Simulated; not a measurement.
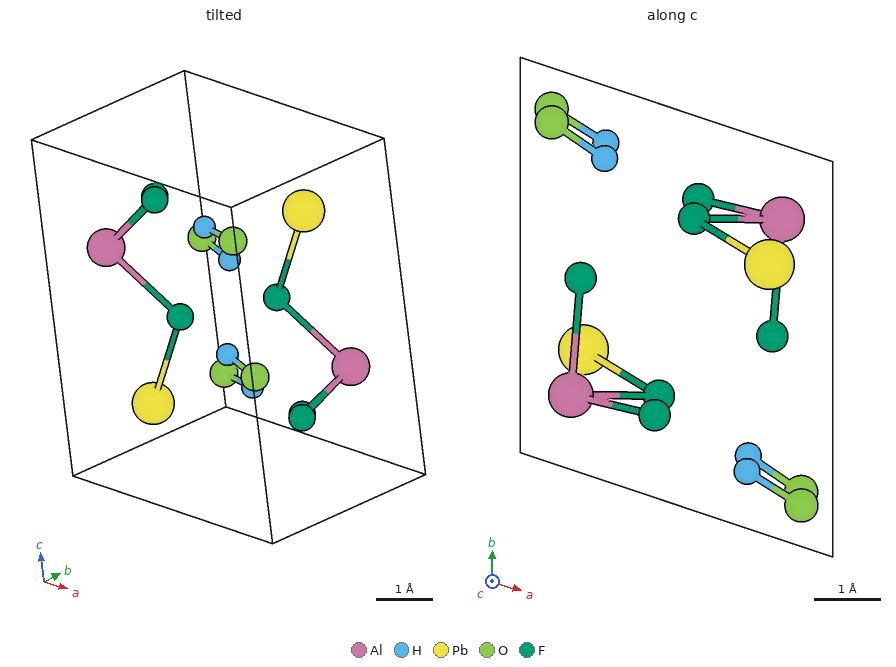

We look at a ball-and-stick model of the crystal slightly off an axis and along the c axis. The conventional unit cell is outlined; an atom on or near a face, edge or corner is repeated at each equivalent position.

The box has a = 5.06 Å, b = 6.27 Å, c = 6.82 Å, α = 104.46°, β = 90.68°, γ = 107.69°.

**What composition does the cell have?**

AlH2PbO2F3. The cell holds 2 Al, 4 H, 2 Pb, 4 O, 6 F, counting shared atoms by their share.

**Space group?**

P-1 (No. 2).

The cell started as a structure as deposited in the Crystallography Open Database. Earlier steps of the study may have refined or changed the cell and positions. It was run through an electronic-structure code as a DFT input.

Run time: the run behind this (18 atoms in its input) took 57 s of wall time on 4 threads of Intel Xeon 6975P-C (Granite Rapids), with a peak memory of 1.7 GiB. The host was shared, and the program was a development build.
